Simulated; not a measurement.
**Te: 5 runs along one coordinate**

System: Te (2 atoms in the cell).
Method: DFT, RPBE, plane waves (420 eV) with PAW, scalar-relativistic, no spin polarisation.

The 5 runs differ only in the geometry, by an even scaling of the cell at fixed fractional positions.

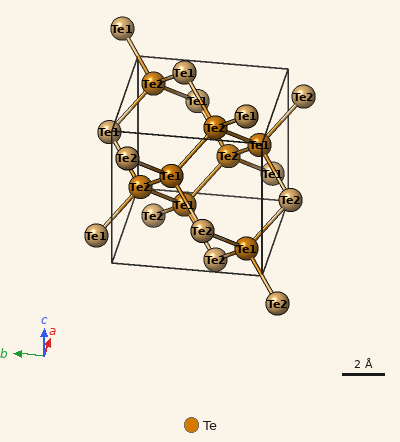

Figure 1. The structure of run 3 (ball-and-stick view of the cell 4 times as large as that of the calculation, set on its symmetry axes, seen at an oblique angle; neighbours outside the cell are drawn fainter; atoms are numbered from 1 in the order of the input).

### Input of run 3
```yaml
crystal:
  lattice:
    - [0.0, 3.6381339345, 3.6381339345]
    - [3.6381339345, 0.0, 3.6381339345]
    - [3.6381339345, 3.6381339345, 0.0]
  atoms:
    - { symbol: Te, position: [0.125, 0.125, 0.125] }
    - { symbol: Te, position: [0.875, 0.875, 0.875] }
hamiltonian:
  xc: rpbe
  pseudopotentials:
    kind: paw
    paw:
      Te: "pseudopotentials/Te.paw"
basis:
  ecutwfc: 420
  fft_grid_basis: typed
kpoints:
  mp_grid: { grid: [9, 9, 9], shift: [0, 0, 0] }
magnetization:
  spin_polarized: false
scf:
  occupations: { method: fermi_dirac, width: 0.1 }
  lower_state_search: "off"
output:
  stress: true
```

Run 2 differs from it as follows:
```diff
-    - [0.0, 3.6381339345, 3.6381339345]
-    - [3.6381339345, 0.0, 3.6381339345]
-    - [3.6381339345, 3.6381339345, 0.0]
+    - [0.0, 3.5889639349, 3.5889639349]
+    - [3.5889639349, 0.0, 3.5889639349]
+    - [3.5889639349, 3.5889639349, 0.0]
```

### Results, with one run withheld

```tsv
run	volume per atom (Å³)	free energy per atom, from the lowest run given (meV)	pressure (GPa)
1	42.376	65.57	4.03
2	46.228	?	?
3	48.154	0.00	0.03
4	52.007	19.06	−1.51
5	53.933	40.60	−2.06
```

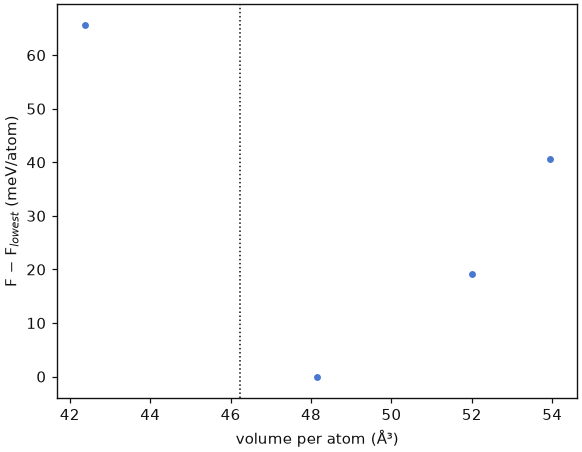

Figure 2. Free energy per atom of the runs given; the dotted line marks run 2.

Fit the runs given and predict run 2.

A quadratic polynomial in V^(−2/3) (the Birch–Murnaghan form), fitted to the 4 runs given, misses them by at most 0.17 meV per atom. With x = V^(−2/3) − 0.07491 Å⁻², it reads F = 0.4535 − 1478.6 x + 1.4019e+06 x² (meV per atom). At run 2 it gives 6.84 meV per atom, and the run itself gives 6.52. The slope of the fit gives a pressure −dF/dV of 1.11 GPa there, and the run prints 1.09 GPa. The fit has its minimum at 48.264 Å³ per atom, where V d²F/dV² gives 23.5 GPa: the bulk modulus at this level, since symmetry fixes the shape and the positions.

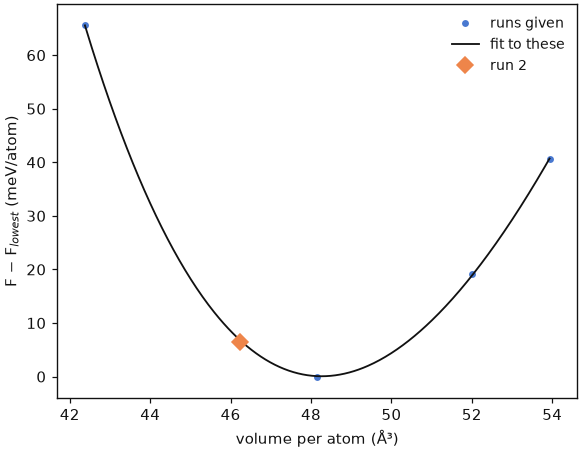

Figure 3. The fit and the withheld run.

### Output, shortened to warnings, some set-up lines, iterations and results (run 2)
```
Basis set: ecut = 420 eV, 1807 PW (Γ)
Symmetry: 48 space group operations
k-points: 35 of 729
Initial density: superposition of atomic densities (neutral atoms: chi_scale 0, normalization atom), corrected by the library's trained network
[...]
SCF iter   1: F=—  HF=-13976.938454 eV  |F-HF|=—  |Δ(HF+E_count)|=         —  Δρ=1.68e-3  dr2=2.04e-3  ethr=1.77e-3  ⟨swp⟩=6.5  Hψ=3531  notcnv=0
SCF iter   2: F=—  HF=-13976.940012 eV  |F-HF|=—  |Δ(HF+E_count)|=   1.56e-3  Δρ=9.10e-4  dr2=5.59e-4  ethr=6.37e-6  ⟨swp⟩=2.7  Hψ=1701  notcnv=0
SCF iter   3: F=—  HF=-13976.939626 eV  |F-HF|=—  |Δ(HF+E_count)|=   3.86e-4  Δρ=1.92e-4  dr2=7.91e-5  ethr=1.75e-6  ⟨swp⟩=2.0  Hψ=1272  notcnv=0
SCF iter   4: F=—  HF=-13976.939715 eV  |F-HF|=—  |Δ(HF+E_count)|=   8.91e-5  Δρ=6.58e-5  dr2=4.97e-6  ethr=2.47e-7  ⟨swp⟩=2.0  Hψ=927  notcnv=0
SCF iter   5: F=—  HF=-13976.939716 eV  |F-HF|=—  |Δ(HF+E_count)|=   4.91e-7  Δρ=1.37e-5  dr2=1.73e-7  ethr=1.55e-8  ⟨swp⟩=3.0  Hψ=1395  notcnv=0
SCF iter   6: F=-13976.939716 eV  HF=-13976.939716 eV  |F-HF|=2.57e-9  |Δ(HF+E_count)|=   1.49e-7  Δρ=2.16e-6  dr2=2.64e-9  ethr=3.13e-10  ⟨swp⟩=5.1  Hψ=2379  notcnv=0
SCF 1 converged in 6 iterations: F = -13976.939716 eV  dr2 = 2.64e-9
SCF converged after 6 iterations
Free energy (F): -13976.939716 eV
Harris-Foulkes:  -13976.939716 eV  (|F-HF|=2.57e-9)
Internal energy: -13976.871320 eV  (E = F + TS)
E sigma→0 (E₀):  -13976.905518 eV
Entropy (-TS):   -0.068396 eV (-34.198 meV/atom)
Fermi energy:    5.464461 eV
--- Per-component energies (eV) ---
  E_band       = -637.607076
  E_kinetic    = 358.170425
  E_local      = -3303.639620  (includes V_loc(G=0)·N_el)
  E_nonlocal   = -623.140404
  E_hartree    = 1946.393887
  E_xc         = -247.272300
  E_vxc        = -205.426992  (∫ρ·V_xc dr)
  E_paw        = -9340.851460  (= ΣΔE_a)
  E_vpaw       = -756.357696  (= ΣTr[D̂ρ^β])
  E_aug_tail   = -0.000415  (compensation charges beyond the density's cutoff)
  E_ewald      = -2766.453464
  E_core_change = -0.077969  (= ΣΔE_core)
  E_smearing   = -0.068396  (= −TS)
  E_closure    = 0.000000  (closes the sum)
  Σ components = -13976.939716   (vs F -13976.939716, Δ=0.00e0)
--- Stress (GPa, compression-positive) ---
        1.090897      -0.000000       0.000000
       -0.000000       1.090897      -0.000000
       -0.000000      -0.000000       1.090897
  P = ⅓ Tr σ = 1.0909 GPa (10.909 kbar)
```

Timing: 5 timed runs behind this (RPBE equation of state; inputs of 2 atoms) took 2 to 2.5 s of wall time each (median 2.4 s), on 2 threads of Intel Xeon Platinum 8259CL (Skylake/Cascade Lake). The hosts were shared with other jobs. The program was a development build.
